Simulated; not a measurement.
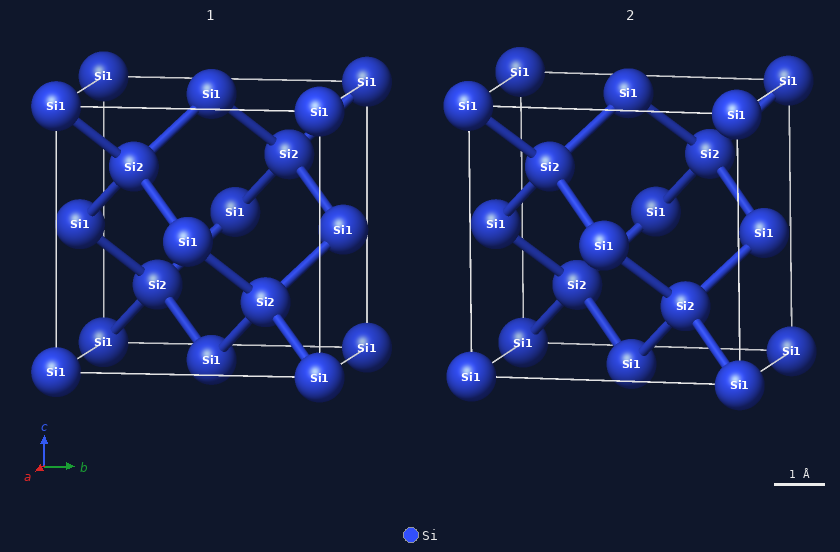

Two geometries of solid Si (built on the diamond type) at its r2SCAN-relaxed geometry: one is the relaxed structure, the other was perturbed away from it. Style: ball-and-stick. Shown: the conventional cell (4 times the calculation's cell), slightly off an axis. Lengths and directions refer to the drawn axes.

Theory: DFT, r2SCAN, plane waves, PAW. (plane-wave cutoff 500 eV; k-point mesh 8 × 8 × 8; occupations fixed; no spin polarisation)

Which is the distorted one, and what does the distortion cost?

Answer. Structure 2 is the perturbed one. The cell is strained by −1.2 % along [1 1 1] and +3.0 % across it (volume +4.9 %). The atoms and the free axis were relaxed with r2SCAN under that strain, and this is a single point on that geometry. Some distances before and after: Si–Si 2.357 → 2.360 to 2.408 Å. The space group (tolerance 0.01 Å) goes from Fd-3m (No. 227) to R-3m (No. 166). The energy rises by 24.6 meV per atom. Pressure: 0.0 GPa before, −4.1 GPa after. The principal stresses (compression positive) are 0.0 GPa along [1 1 1] and −6.2 GPa across it. The forces stay under 0.01 eV/Å. The band gap: 0.77 eV before, 0.58 eV after.

Time and hardware: of two timed runs behind this (r2SCAN single point; inputs of 2 atoms), the shorter needed 1.1 s of wall time and the longer 1.8 s, on 2 threads of AMD EPYC 7R13 (Zen 3). Launch command: `dft run input.yaml --threads 2 --pin off --max-ram 20275MiB --backend cpu --events-out ev --progress --plain --runs-dir out`. The hosts were shared with other jobs. The program was a development build.
